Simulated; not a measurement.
## Electronic structure of Cu18Te (slab) in real space

```
CELL_PARAMETERS angstrom
3.83429 2.21373 0.00000
0.00000 4.42745 0.00000
0.00000 0.00000 28.43561
ATOMIC_POSITIONS crystal
Cu 0.00000 0.00000 0.31609
Cu 0.33333 0.33333 0.31618
Cu 0.66667 0.66667 0.31618
Cu 0.33377 0.00000 0.38944
Cu 0.66623 0.33377 0.38944
Cu 0.00000 0.66623 0.38944
Cu 0.66680 0.00000 0.46301
Cu 0.00000 0.33320 0.46301
Cu 0.33320 0.66680 0.46301
Cu 0.00000 0.00000 0.53705
Cu 0.33333 0.33333 0.53666
Cu 0.66667 0.66667 0.53666
Cu 0.33480 0.00000 0.61075
Cu 0.66520 0.33480 0.61075
Cu 0.00000 0.66520 0.61075
Cu 0.65456 0.00000 0.68449
Cu 0.00000 0.34544 0.68449
Cu 0.34544 0.65456 0.68449
Te 0.00000 0.00000 0.75547
```

Computed without spin polarisation.

Computed with DFT PBE, scalar-relativistic, plane waves, PAW.

The density is the valence pseudo-density of a PAW calculation; it isn't the true density close to the nuclei.

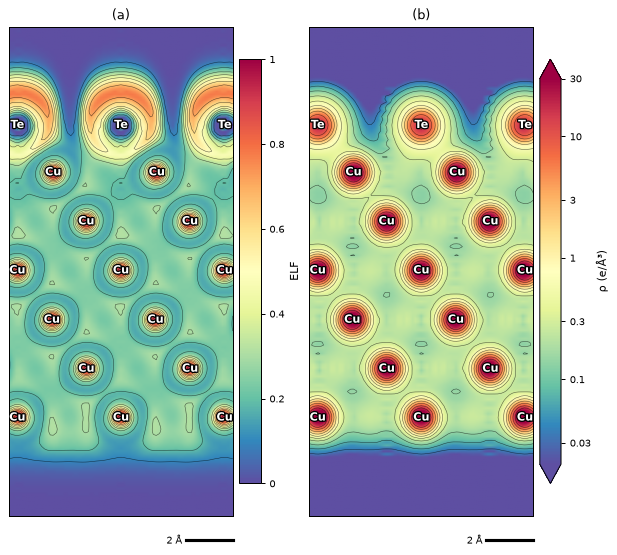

Figure 1. (a) electron localisation function; (b) valence pseudo-density on the (100) plane of the calculation cell, a cut from vacuum to vacuum.

> Interpret the plot.

Atoms in the plane: Cu and Te. Cu–Te (2.53 Å): ρ is about 0.45 e/Å³ halfway; the ELF reaches about 0.55 near the midpoint. The density dies away to nearly zero in the vacuum. The features right at Cu lie inside the PAW spheres, where the map follows smoothed inner orbitals and isn't to be read closely.

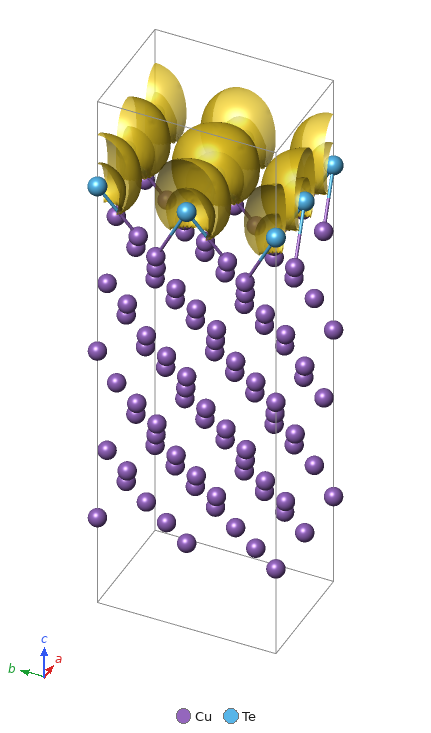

Figure 2. Isosurface of the electron localisation function at 0.55 (yellow), seen at an oblique angle. Core shells and regions of very low density are left out. Sticks mark near contacts.

> Where are the electrons localised?

The ELF exceeds this value in one region wrapped around Te (its valence shell), counted in one cell of 19 atoms. Counts are for one cell; the picture repeats the cell along the surface.

> Does the calculation give a band gap?

It has no gap at the Fermi level in this calculation.

Timing: the PBE relaxation behind this (19 atoms in its input) took 2 min of wall time on 8 threads of Intel Xeon Platinum 8375C (Ice Lake), with a peak memory of 4.9 GiB. Command: `dft run input.yaml --threads 8 --pin off --max-ram 30720MiB --backend cpu --events-out ev --progress --plain --runs-dir out`. The host was shared, and the program was a development build.
